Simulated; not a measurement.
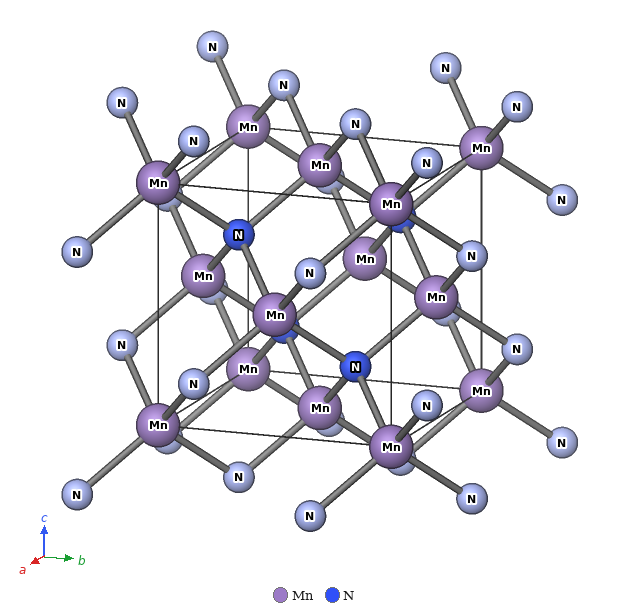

This ball-and-stick model is shown slightly off an axis. The drawn cell (a repeat of the simulation cell) is drawn as a box. Atoms of adjacent cells appear where they bond to atoms in the box, in fainter colours.

MnN, a = 4.313 Å, b = 4.289 Å, c = 4.289 Å, α = 90.00°, β = 90.00°, γ = 90.00°. Strictly the space group is I-4m2 (No. 119, within 0.01 Å). It is a distorted form of a face-centred cubic structure, space group F-43m (No. 216) within 0.25 Å: zinc blende (sphalerite type). The initial geometry was a structure type filled with these elements by a generator (whether the compound takes this form wasn't checked). Earlier steps of the study, as a rule a relaxation of our own, may have changed the cell and positions, so they can lie some per cent off the listed ones. It went into a calculation with the program.

This one geometry was computed with an electronic-structure code (DFT, plane waves, PAW) at five levels of theory: PBEsol, PBE with spin-orbit coupling, PBE, r2SCAN and LDA.

Which level gives the highest pressure at this volume, and what does that say about its equilibrium volume?

Answer. Highest: r2SCAN (12.2 GPa), which points to the largest equilibrium volume. Lowest, with the smallest volume: LDA (-20.7 GPa). Levels within 0.5 GPa of each other can't be told apart.

How does the band gap change with the level of theory?

Answer. All levels give a metal.

Collect the results in a table.

Answer.
| level | cutoff (eV) | k-mesh of the run's cell | gap (eV) | pressure (GPa) | absolute moment (μB/atom) |
| --- | --- | --- | --- | --- | --- |
| PBEsol | 420 | 12×12×6 | metal | -9.7 | 0.80 |
| PBE with spin-orbit coupling | 420 | 12×12×6 | metal | -0.1 | 0.84 |
| PBE | 420 | 12×12×6 | metal | -0.1 | 0.85 |
| r2SCAN | 500 | 12×12×6 | metal | 12.2 | 1.43 |
| LDA | 420 | 12×12×6 | metal | -20.7 | 0.52 |

Gaps are taken on the k-mesh, the band path or extra points of each run.

Run times: 5 timed runs behind this (inputs of 4 atoms) took 14 to 98 s of wall time each (median 47 s), on 2 threads of Arm Neoverse V2. Of these: PBEsol single point, 14 s; LDA single point, 18 s; r2SCAN single point, 47 s; PBE single point with spin-orbit coupling, 98 s. Launch command: `dft run input.yaml --threads 2 --pin off --max-ram 2662MiB --backend cpu --events-out ev --progress --plain --runs-dir out`. The times give a sense of scale, and aren't a controlled comparison. The hosts were shared, and the program was a development build.
